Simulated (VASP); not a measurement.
## Geometry relaxation of Mg2Si (part 1 of 2)

System: Mg2Si (Fm-3m, 3 atoms in the cell).
Method: Kohn-Sham DFT of a periodic cell, PBE, VASP PAW PBE potentials, recommended, no spin polarisation (VASP 6.6.1).

The structure was built on a prototype by a generator; it need not be a known phase.

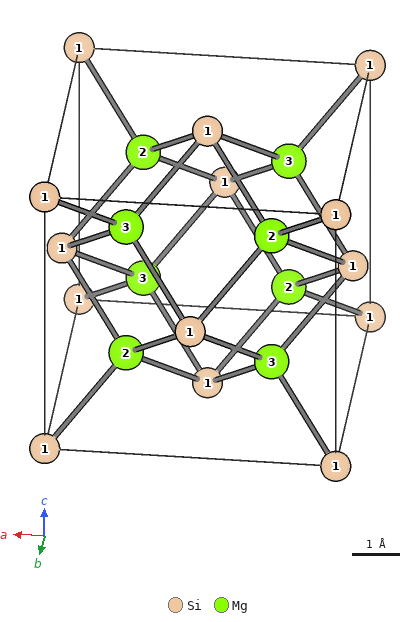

*The starting structure (ball-and-stick view of the cell 4 times as large as that of the calculation, set on its symmetry axes, seen at an oblique angle; atoms are numbered from 1 in the order of the input).*

INCAR:
```
  PREC = Accurate
  ENCUT = 230
  EDIFF = 1E-7
  ISMEAR = 0
  SIGMA = 0.02
  LREAL = False
  LASPH = True
  NELM = 120
  ALGO = Normal
  ISIF = 3
  LWAVE = False
  LCHARG = False
  GGA = PE
  IBRION = 2
  NSW = 60
  EDIFFG = -0.005
```

KPOINTS:
```
Automatic mesh
0
Gamma
  8 8 8
```

POSCAR:
```
Mg2Si
1.0
    0.0000000000      3.1650000000      3.1650000000
    3.1650000000      0.0000000000      3.1650000000
    3.1650000000      3.1650000000      0.0000000000
Si Mg
1 2
Direct
    0.0000000000      0.0000000000      0.0000000000
    0.2500000000      0.2500000000      0.2500000000
    0.7500000000      0.7500000000      0.7500000000
```

Launch command:
```bash
cat potpaw_PBE.64/Si/POTCAR potpaw_PBE.64/Mg/POTCAR > POTCAR
mpirun -np 1 vasp_std > vasp.out
```

OSZICAR:
```
N       E                     dE             d eps       ncg     rms          rms(c)
DAV:   1    -0.597975788200E+00   -0.59798E+00   -0.17556E+03   464   0.382E+02
DAV:   2    -0.932234776297E+01   -0.87244E+01   -0.83599E+01   680   0.465E+01
DAV:   3    -0.945536337855E+01   -0.13302E+00   -0.13302E+00   584   0.693E+00
DAV:   4    -0.945584995715E+01   -0.48658E-03   -0.48658E-03   744   0.456E-01
DAV:   5    -0.945585015698E+01   -0.19983E-06   -0.19983E-06   576   0.870E-03    0.395E+00
DAV:   6    -0.897000412988E+01    0.48585E+00   -0.12183E+00   504   0.458E+00    0.232E+00
DAV:   7    -0.890192173219E+01    0.68082E-01   -0.39716E-01   568   0.281E+00    0.103E+00
DAV:   8    -0.890170550911E+01    0.21622E-03   -0.10345E-02   528   0.722E-01    0.264E-01
DAV:   9    -0.890170806734E+01   -0.25582E-05   -0.93206E-05   680   0.725E-02    0.209E-01
DAV:  10    -0.890180291932E+01   -0.94852E-04   -0.29979E-04   512   0.917E-02    0.901E-02
DAV:  11    -0.890179106788E+01    0.11851E-04   -0.21969E-05   512   0.225E-02    0.423E-02
DAV:  12    -0.890178866402E+01    0.24039E-05   -0.19497E-05   488   0.206E-02    0.943E-03
DAV:  13    -0.890178875885E+01   -0.94833E-07   -0.58373E-07   640   0.457E-03
   1 F= -.89017888E+01 E0= -.89017888E+01  d E =-.890179E+01
       N       E                     dE             d eps       ncg     rms          rms(c)
DAV:   1    -0.890503885860E+01   -0.32502E-02   -0.35457E-02   576   0.103E+00    0.154E-01
DAV:   2    -0.890394793370E+01    0.10909E-02   -0.29661E-03   488   0.251E-01    0.743E-02
DAV:   3    -0.890375399688E+01    0.19394E-03   -0.93741E-04   528   0.134E-01    0.213E-02
DAV:   4    -0.890374208481E+01    0.11912E-04   -0.20311E-05   488   0.314E-02    0.143E-02
DAV:   5    -0.890373588758E+01    0.61972E-05   -0.14878E-06   608   0.932E-03    0.390E-03
DAV:   6    -0.890373594365E+01   -0.56064E-07   -0.22063E-08   280   0.905E-04
   2 F= -.89037359E+01 E0= -.89037359E+01  d E =-.194718E-02
       N       E                     dE             d eps       ncg     rms          rms(c)
DAV:   1    -0.890375335600E+01   -0.17468E-04   -0.18051E-04   576   0.741E-02    0.107E-02
DAV:   2    -0.890374836201E+01    0.49940E-05   -0.14906E-05   488   0.178E-02    0.508E-03
DAV:   3    -0.890374758930E+01    0.77271E-06   -0.47128E-06   552   0.952E-03    0.162E-03
DAV:   4    -0.890374768685E+01   -0.97551E-07   -0.96499E-08   312   0.221E-03
   3 F= -.89037477E+01 E0= -.89037477E+01  d E =-.195893E-02
```

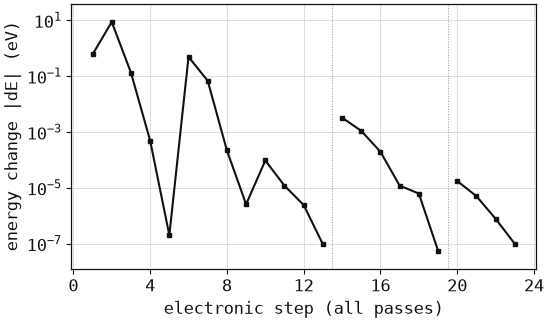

*Convergence of the self-consistent field: energy change |dE| against the electronic step. Each stretch between dotted lines is the SCF of one geometry step of a relaxation.*

The 3 ionic steps take 4 to 13 electronic steps each. The density is held fixed in the first few steps, and dE rises again when its update begins.

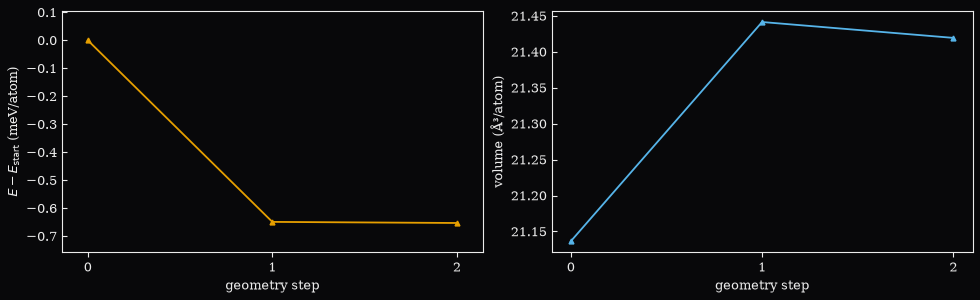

*Progress of the relaxation, step by step (steps are counted from 0).*

The energy falls by 0.7 meV per atom in 2 geometry steps. All forces vanish by symmetry, so only the cell relaxes. The atoms keep their places relative to the cell (all moves are under 0.005 Å). 

Parts of OUTCAR:
```
PREC = Accurate
   ENCUT = 230
   EDIFF = 1E-7
   ISMEAR = 0
   LREAL = False
   LASPH = True
   NELM = 120
   ISIF = 3
   GGA = PE
   IBRION = 2
   NSW = 60
   EDIFFG = -0.005

 ion  position               nearest neighbor table
   1  0.000  0.000  0.000-   3 2.74   3 2.74   3 2.74   2 2.74   3 2.74   2 2.74   2 2.74   2 2.74

   2  0.250  0.250  0.250-   1 2.74   1 2.74   1 2.74   1 2.74   3 3.17   3 3.17   3 3.17   3 3.17
                             3 3.17   3 3.17
   3  0.750  0.750  0.750-   1 2.74   1 2.74   1 2.74   1 2.74   2 3.17   2 3.17   2 3.17   2 3.17
                             2 3.17   2 3.17

  LATTYP: Found a face centered cubic cell.
 ALAT       =     6.3300000000

  Lattice vectors:

 A1 = (   0.0000000000,   3.1650000000,   3.1650000000)
 A2 = (   3.1650000000,   0.0000000000,   3.1650000000)
 A3 = (   3.1650000000,   3.1650000000,   0.0000000000)

Analysis of symmetry for initial positions (statically):
=====================================================================
 Subroutine PRICEL returns:
 Original cell was already a primitive cell.

 Routine SETGRP: Setting up the symmetry group for a
 face centered cubic supercell.

 Subroutine GETGRP returns: Found 48 space group operations
 (whereof 48 operations were pure point group operations)
 out of a pool of 48 trial point group operations.

The static configuration has the point symmetry O_h .

Analysis of symmetry for dynamics (positions and initial velocities):
=====================================================================
 Subroutine PRICEL returns:
 Original cell was already a primitive cell.

 Routine SETGRP: Setting up the symmetry group for a
 face centered cubic supercell.

 Subroutine GETGRP returns: Found 48 space group operations
 (whereof 48 operations were pure point group operations)
 out of a pool of 48 trial point group operations.

The dynamic configuration has the point symmetry O_h .

 Subroutine INISYM returns: Found 48 space group operations
 (whereof 48 operations are pure point group operations),
 and found     1 'primitive' translations

----------------------------------------------------------------------------------------

                                     Primitive cell

  volume of cell :      63.4090

  direct lattice vectors                    reciprocal lattice vectors
     0.000000000  3.165000000  3.165000000    -0.157977883  0.157977883  0.157977883
     3.165000000  0.000000000  3.165000000     0.157977883 -0.157977883  0.157977883
     3.165000000  3.165000000  0.000000000     0.157977883  0.157977883 -0.157977883

  length of vectors
     4.475985925  4.475985925  4.475985925     0.273625720  0.273625720  0.273625720

  position of ions in fractional coordinates (direct lattice)
     0.000000000  0.000000000  0.000000000
     0.250000000  0.250000000  0.250000000
     0.750000000  0.750000000  0.750000000

  ion indices of the primitive-cell ions
   primitive index   ion index
                 1           1
                 2           2
                 3           3

----------------------------------------------------------------------------------------

 KPOINTS: Automatic mesh

Automatic generation of k-mesh.
 Grid dimensions read from file:
 generate k-points for:    8    8    8

 Generating k-lattice:

  Cartesian coordinates                     Fractional coordinates (reciprocal lattice)
    -0.019747235  0.019747235  0.019747235     0.125000000  0.000000000  0.000000000
     0.019747235 -0.019747235  0.019747235     0.000000000  0.125000000  0.000000000
     0.019747235  0.019747235 -0.019747235     0.000000000  0.000000000  0.125000000

  Length of vectors
     0.034203215  0.034203215  0.034203215

  Shift w.r.t. Gamma in fractional coordinates (k-lattice)
     0.000000000  0.000000000  0.000000000

 Subroutine IBZKPT returns following result:
 ===========================================

 Found     29 irreducible k-points:

 Following reciprocal coordinates:
            Coordinates               Weight
  0.000000  0.000000  0.000000      1.000000
  0.125000  0.000000  0.000000      8.000000
  0.250000  0.000000  0.000000      8.000000
  0.375000  0.000000  0.000000      8.000000
  0.500000  0.000000  0.000000      4.000000
  0.125000  0.125000  0.000000      6.000000
  0.250000  0.125000  0.000000     24.000000
  0.375000  0.125000  0.000000     24.000000
  0.500000  0.125000  0.000000     24.000000
 -0.375000  0.125000  0.000000     24.000000
 -0.250000  0.125000  0.000000     24.000000
 -0.125000  0.125000  0.000000     12.000000
  0.250000  0.250000  0.000000      6.000000
  0.375000  0.250000  0.000000     24.000000
  0.500000  0.250000  0.000000     24.000000
 -0.375000  0.250000  0.000000     24.000000
 -0.250000  0.250000  0.000000     12.000000
  0.375000  0.375000  0.000000      6.000000
  0.500000  0.375000  0.000000     24.000000
 -0.375000  0.375000  0.000000     12.000000
  0.500000  0.500000  0.000000      3.000000
  0.375000  0.250000  0.125000     24.000000
  0.500000  0.250000  0.125000     48.000000
 -0.375000  0.250000  0.125000     24.000000
 [... further k-points ...]
   k-points           NKPTS =     29   k-points in BZ     NKDIM =     29   number of bands    NBANDS=      8
   number of dos      NEDOS =    301   number of ions     NIONS =      3
   total plane-waves  NPLWV =  13824
   dimension x,y,z NGX =    24 NGY =   24 NGZ =   24
   dimension x,y,z NGXF=    48 NGYF=   48 NGZF=   48
   ions per type =               1   2
   NGX,Y,Z   is equivalent  to a cutoff of   8.91,  8.91,  8.91 a.u.
   NGXF,Y,Z  is equivalent  to a cutoff of  17.83, 17.83, 17.83 a.u.
 SYSTEM =  unknown system
   PREC   = accura    normal or accurate (medium, high low for compatibility)
   ISTART =      0    job   : 0-new  1-cont  2-samecut
   ICHARG =      2    charge: 1-file 2-atom 10-const
   ISPIN  =      1    spin polarized calculation?
   LNONCOLLINEAR =      F non collinear calculations
   LSORBIT =      F    spin-orbit coupling
   LASPH  =      T    aspherical Exc in radial PAW
   ENCUT  =  230.0 eV  16.90 Ry    4.11 a.u.   5.53  5.53  5.53*2*pi/ulx,y,z
   NELM   =    120;   NELMIN=  2; NELMDL= -5     # of ELM steps
   EDIFF  = 0.1E-06   stopping-criterion for ELM
   LREAL  =      F    real-space projection
   EDIFFG = -.5E-02   stopping-criterion for IOM
   NSW    =     60    number of steps for IOM
   IBRION =      2    ionic relax: 0-MD 1-quasi-New 2-CG
   NFREE  =      1    steps in history (QN), initial steepest desc. (CG)
   ISIF   =      3    stress and relaxation
   ISYM   =      2    0-nonsym 1-usesym 2-fastsym
   POTIM  = 0.5000    time-step for ionic-motion
   TEBEG  =    0.0;   TEEND  =   0.0 temperature during run
   PSTRESS=    0.0 pullay stress
   NELECT =       8.0000    total number of electrons
   NUPDOWN=      -1.0000    fix difference up-down
   EMIN   =  10.00;   EMAX   =-10.00  energy-range for DOS
   EFERMI =   0.00;   METHOD = LEGACY
   ISMEAR =     0;   SIGMA  =   0.02  broadening in eV -4-tet -1-fermi 0-gaus
   EFERMI_NEDOS =   21; number of points for ismear=-14 and -15
   IALGO  =     38    algorithm
   IMIX   =      4    mixing-type and parameters
     AMIX     =   0.40;   BMIX     =  1.00
     AMIX_MAG =   1.60;   BMIX_MAG =  1.00
  volume/ion in A,a.u.               =      21.14       142.64
  Fermi-wavevector in a.u.,A,eV,Ry     =   0.821084  1.551624  9.172769  0.674180
  Thomas-Fermi vector in A             =   1.932181
   LORBIT       =      0    0 simple, 1 ext, 2 COOP (PROOUT), +10 PAW based schemes
   GGA     = PE    functional components
   LHFCALC =     F    Hartree Fock is set to
   AEXX    =    0.0000 exact exchange contribution
   IVDW    =     0    specifies the selected vdW correction
   LEPSILON=     F    determine dielectric tensor
   LRPA    =     F    only Hartree local field effects (RPA)
 conjugate gradient relaxation of ions
 non-spin polarized calculation
 Gauss-broadening in eV      SIGMA  =   0.02
  energy-cutoff  :      230.00
  volume of cell :       63.41
 maximum number of plane-waves:       531
 NGX is ok and might be reduce to    24
   NGX = 11   NGY = 11   NGZ = 11
```

Cost: the PBE cell relaxation behind this (3 atoms in its input) needed 6.4 s on one MPI rank of Intel Xeon 6975P-C (Granite Rapids). The host was shared with other jobs.
